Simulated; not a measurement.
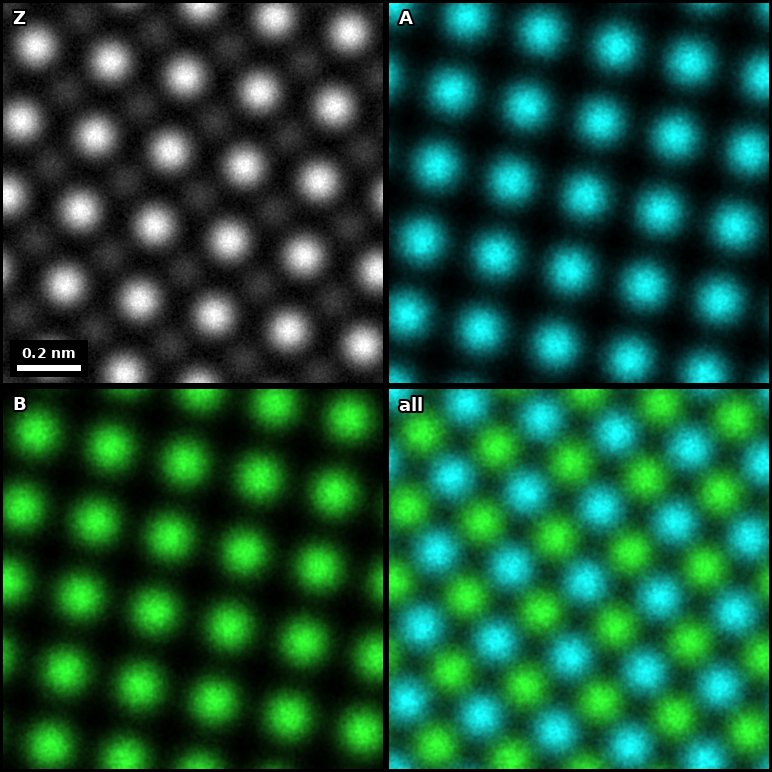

MnO (F-43m, No. 216) along [001]. Panel Z: Simulation: incoherent imaging, intensity Z^1.6 per atom, probe width 0.91 Å, thin sample. The probe carries 15 % of its weight in a tail 2.5 times as wide. The display is stretched by a gamma of 0.8; percentages refer to the linear signal. Shot noise was added. The other panels are simulated element maps (the number of atoms of one element along the beam, blurred by 1.2 Å, with counting noise; each on its own scale, no channelling); the last overlays them. Structure: the geometry relaxed with the program, DFT PBE, scalar-relativistic, plane waves, PAW; the starting structure was generated, so it need not be a known form of this composition.

```cif
data_structure
_symmetry_space_group_name_H-M 'F-43m'
_symmetry_Int_Tables_number 216
_cell_length_a 4.8008
_cell_length_b 4.8008
_cell_length_c 4.8008
_cell_angle_alpha 90.000
_cell_angle_beta 90.000
_cell_angle_gamma 90.000
_cell_volume 110.65
loop_
_atom_site_label
_atom_site_type_symbol
_atom_site_symmetry_multiplicity
_atom_site_Wyckoff_symbol
_atom_site_fract_x
_atom_site_fract_y
_atom_site_fract_z
_atom_site_occupancy
Mn1 Mn 4 c 0.25000 0.75000 0.75000 1
O1 O 4 b 0.50000 0.00000 0.00000 1
```

Which element does each lettered map show?

Answer. A: O, B: Mn. The projected cell (2.40 × 2.40 Å, 90°) holds 2 columns: 1 of Mn and 1 of O. No column is shared by two of the mapped elements.

Cost: the PBE cell relaxation behind this (2 atoms in its input) took 51 s of wall time on one thread of Arm Neoverse V2, with a peak memory of 0.53 GiB. Command: `dft run input.yaml --threads 1 --pin off --max-ram 2048MiB --backend cpu --events-out ev --progress --plain --runs-dir out`. The host was shared, and the program was a development build.
